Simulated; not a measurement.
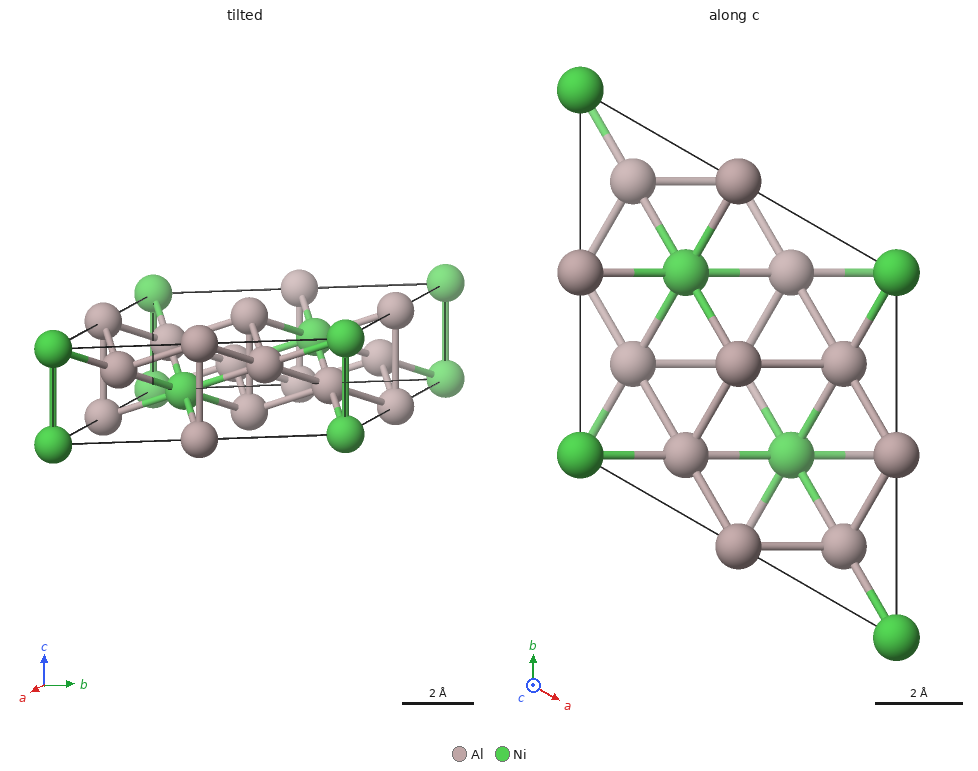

The structure above is drawn in ball-and-stick style and viewed slightly off an axis and along the c axis. The conventional unit cell is drawn as a box. Cell: a = 8.47 Å, b = 8.47 Å, c = 2.79 Å, α = 90.00°, β = 90.00°, γ = 120.00°.

The initial geometry was a structure type filled with these elements by a generator (whether the compound takes this form wasn't checked). Earlier steps of the study may have refined or changed the cell and positions. A calculation with the program used it as input.

> Notes on the structure:

Its composition is Al$_{3}$Ni. The atoms follow space group R-3m (No. 166); the Bravais lattice is rhombohedral (trigonal R). Cell content: 9 Al, 3 Ni, that is 3 formula units. Each Al has six Al and two Ni in a distorted cubic arrangement (about 2.6 to 2.8 Å to Al, 2.6 Å to Ni). The Ni atoms are each bonded to six Al and two Ni in a distorted cubic arrangement (about 2.6 Å to Al, 2.8 Å to Ni). The bonds build a three-dimensional framework.

Level of theory and settings: unnamed code, DFT PBE, scalar-relativistic, plane waves, PAW, plane waves up to 420 eV, k-points about 0.13 Å⁻¹ apart, Gaussian smearing of 0.1 eV, no spin polarisation (a spin-restricted run, not always the ground state).

> Classify it as metallic or gapped, with the value.

No gap: in this calculation bands cross the Fermi level.

> State the Bader charges by element.

Al +0.31 e; Ni -0.93 e.

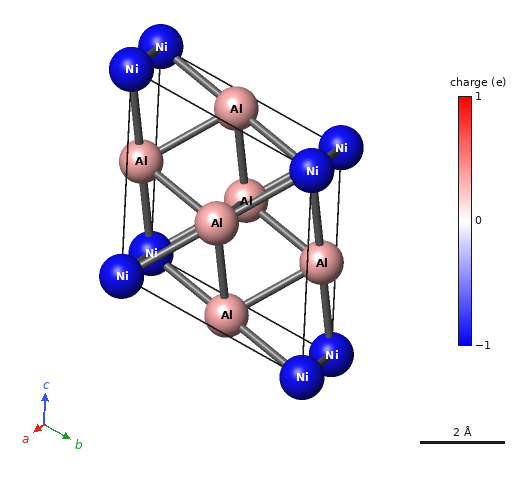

The atoms coloured by those charges. The run's cell of 4 atoms is drawn in a reduced setting, so axes and origin can differ from the first picture.

> Can this geometry be taken as optimised?

Yes. All forces vanish to within 0.01 eV/Å. The pressure is 0.0 GPa, close to zero.

Cost: the PBE single point behind this (4 atoms in its input) took 5.1 min of wall time on one thread of Intel Xeon at 2.5 GHz (Skylake/Cascade Lake), with a peak memory of 1.2 GiB. Launch command: `dft run input.yaml --threads 1 --pin off --max-ram 2560MiB --backend cpu --events-out ev --progress --plain --runs-dir out`. The host was shared, and the program was a development build.
